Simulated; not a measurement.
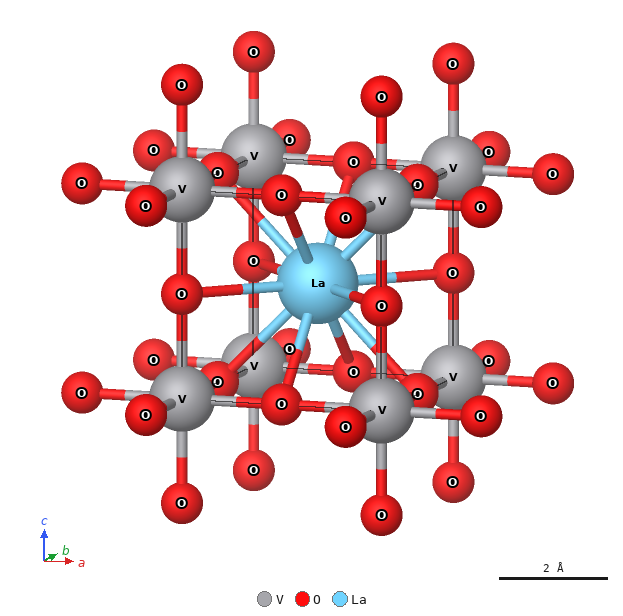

Crystal structure, ball-and-stick style, seen slightly off an axis. The frame is the simulation cell; atoms at its boundary are shown with their periodic copies. Some neighbours outside the box are added.

```xyz
5
Lattice="3.9523 0.0000 0.0000 0.0000 3.9523 0.0000 0.0000 0.0000 3.9523" Properties=species:S:1:pos:R:3 pbc="T T T"
V     0.0000    0.0000    0.0000
O     1.9761    0.0000    0.0000
O     0.0000    1.9761    0.0000
O     0.0000    0.0000    1.9761
La    1.9761    1.9761    1.9761
```

Setup: DFT, PAW plane waves, PBE+U; E_cut = 420 eV, k-point mesh 6×6×6, Fermi-Dirac smearing of 0.015 eV, U_eff = 2.03 eV on V d, collinear spins. The state is ferromagnetic.

### What does a Bader analysis give?

La +2.06 e; V +1.89 e; O -1.32 e.

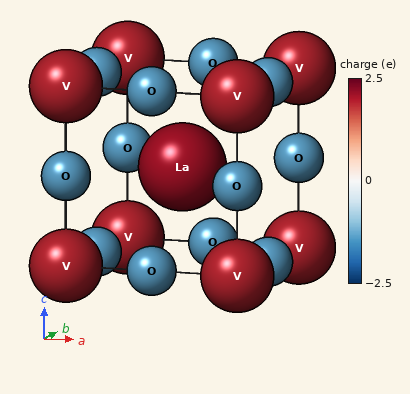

The atoms coloured by those charges.

Shown is a generated cell, made by putting these elements into a known structure type (the compound may or may not exist in this form), as it stood before any relaxation. It was the input of a calculation with the program.

The run behind this (5 atoms in its input) took 2 min (wall time) on one thread (processor not recorded). The program was a development build.
